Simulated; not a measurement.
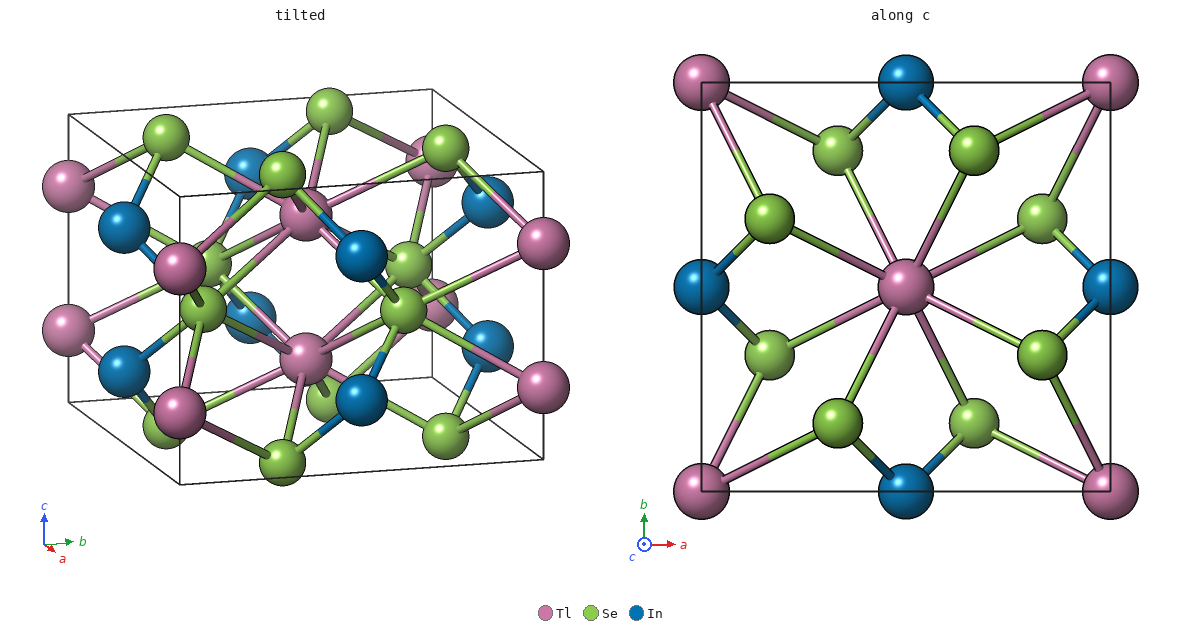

An orthographic ball-and-stick view of the structure, slightly off an axis and along the c axis. The edges of the conventional unit cell are marked. Cell: a = 8.55 Å, b = 8.55 Å, c = 6.65 Å, α = 90.00°, β = 90.00°, γ = 90.00°.

Provenance: a generated cell, made by putting these elements into a known structure type (the compound may or may not exist in this form); not relaxed. A calculation with the program used it as input.

Caption:

Chemical formula TlInSe$_{2}$. Space group: I4/mcm (No. 140). Lattice: body-centred tetragonal. Content of the cell: 4 Tl, 4 In, 8 Se (Z = 4). Each Se atom is coordinated by four Tl and two In (about 3.6 Å to Tl, 2.6 Å to In). Each In atom has four Se in a distorted tetrahedral arrangement at about 2.6 Å around it. The bonds build a three-dimensional framework.

Results below were computed with DFT, PAW plane waves, LDA; the settings were E_cut = 420 eV, k-points about 0.26 Å⁻¹ apart, Fermi-Dirac smearing of 0.013 eV, no spin polarisation.

Metal or not?

A semiconductor at this level, with a gap of 0.51 eV on the k-mesh.

List the Bader charges.

Tl +0.52 e; In +0.92 e; Se -0.72 e.

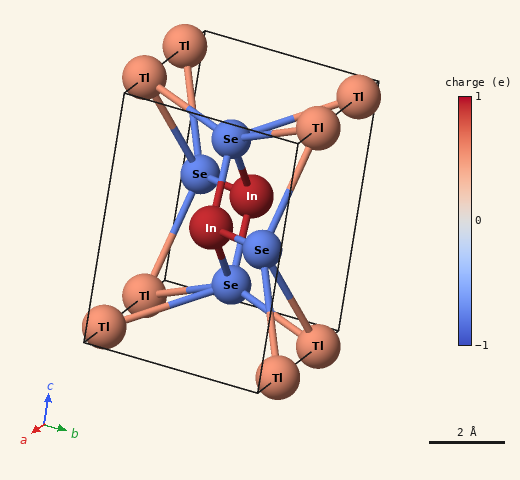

The atoms coloured by those charges. The run's cell of 8 atoms is drawn, so axes and origin can differ from the first picture.

Is this the optimised geometry for these settings?

No. The largest force is 0.02 eV/Å. The pressure is -3.1 GPa, so the cell would contract.

Cost: the run behind this (8 atoms in its input) took 67 s of wall time on one thread (processor not recorded). The program was a development build.
